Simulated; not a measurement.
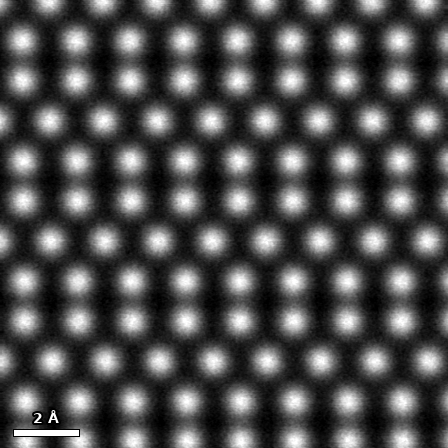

iDPC-like image of Rh (P6/mmm, No. 191) along [102]. Simulated as the projected potential of neutral atoms (B = 0.5 Å²) blurred by a 0.55 Å probe, the thin-sample limit of integrated differential phase contrast. Shot noise and a slight drift were added. Atomic positions: the geometry relaxed with DFT, PBE, plane waves (420 eV) with PAW, scalar-relativistic; the starting structure was generated, so it need not be a known form of this composition.

Question: Interpret the image.

Answer: The columns repeat on a rectangular net of 1.68 × 3.76 Å (plane group p2mm). All columns are alike (Rh). The shortest distance between visible columns is 1.25 Å in projection. Along the beam the structure repeats every 6.87 Å (by the cell; the image doesn't show it).

Timing: the PBE relaxation behind this (3 atoms in its input) took 43 s of wall time on one thread (processor not recorded). The program was a development build.
